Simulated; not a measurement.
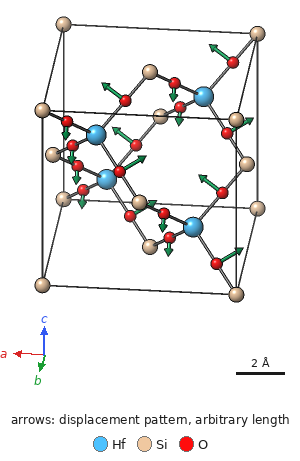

One vibrational mode of solid HfSiO4 (a generated structure) at the zone centre. The green arrows are the displacements of the atoms (eigenvector over the root of the mass), of arbitrary overall length and sign. A ball-and-stick model of the conventional cell (4 times the calculation's cell), seen from a free direction. Lengths and directions refer to the drawn axes.

These are results of an electronic-structure code, DFT PBE, scalar-relativistic, plane waves, PAW, not measurements. Set-up: plane-wave cutoff 420 eV; k-point mesh 6 × 6 × 6; occupations fixed; no spin polarisation.

Frequencies are those without the non-analytic (LO–TO) term.

**What mode is this, and where does it lie in the spectrum?**

This is the T₁ mode (triply degenerate; one member of the set is drawn) at 1.50 THz, the lowest optical level, silent by symmetry (neither infrared- nor Raman-active). The Hf and Si atoms stay at rest; atoms of one kind move against one another, with no net shift of their sublattice; the Hf–O, O–Si bond lengths don't change to first order, so for these it is a bending, tilting or sliding motion.

The PBE phonon run behind this took 26 min on one thread of Intel Xeon at 2.5 GHz (Skylake/Cascade Lake), with a peak memory of 2 GiB. Command: `dft run input.yaml --threads 1 --pin off --max-ram 2560MiB --backend cpu --events-out ev --progress --plain --runs-dir out`. The host was shared, so the time is rough. The program was a development build.
